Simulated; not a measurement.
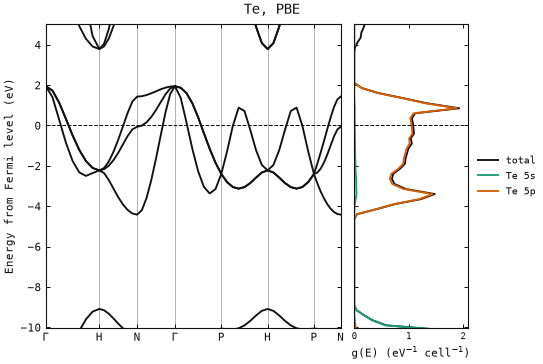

Band structure and density of states. Energies are counted from the Fermi level. The path runs straight from each named point to the next. The partial curves are projected on Löwdin-orthogonalised atomic shells.

The input:

```
crystal:
  lattice:
    - [-2.076047, 2.076047, 2.076047]
    - [2.076047, -2.076047, 2.076047]
    - [2.076047, 2.076047, -2.076047]
  atoms:
    - { symbol: Te, position: [0.0, 0.0, 0.0] }
  symmetry: { tolerance: 0.0003 }
kpoints:
  mp_grid: { grid: [11, 11, 11], shift: [0, 0, 0] }
  band_path:
    path:
      - [0.0, 0.0, 0.0]
      - [0.5, -0.5, 0.5]
      - [0.0, 0.0, 0.5]
      - [0.0, 0.0, 0.0]
      - [0.25, 0.25, 0.25]
      - [0.5, -0.5, 0.5]
      - [0.25, 0.25, 0.25]
      - [0.0, 0.0, 0.5]
    npoints: 8
magnetization:
  spin_polarized: false
scf:
  occupations: { method: fermi_dirac, width: 0.032 }
  lower_state_search: "off"
  max_iter: 200
hamiltonian:
  pseudopotentials: { kind: paw }
  xc: pbe
basis:
  ecutwfc: 420
  fft_grid_basis: typed
output:
  forces: true
  stress: true
  eigenvalues: true
  bader: true
  populations: true
  elf: true
  write_potential: true
  volumetric_format: npy
  dos:
    e_range: [-12, 8]
    de: 0.05
    projected: { site_lists: { Te: [Te] } }
checkpoint:
  read: saved_state
```

Question: Is there a gap at the Fermi level?

Answer: A metal: 3 bands cross the Fermi level along this path.

Question: On which lines of the path do bands cross the Fermi level?

Answer: Bands cross the Fermi level on every line of the path.

Question: Where is the tallest peak in the window, and which states make it?

Answer: The tallest peak in the window is at 0.8 eV; by projected weight it is Te 5p almost alone.

Question: Which states dominate at the Fermi level?

Answer: By projected weight, the states within 0.3 eV of the Fermi level are Te 5p almost alone.

The structure was built from a prototype or by substitution, so it need not be a known phase. The cell is at −7 GPa in this functional.

Cost: the run behind this took 6.9 s (wall time) on one thread (processor not recorded). The program was a development build.
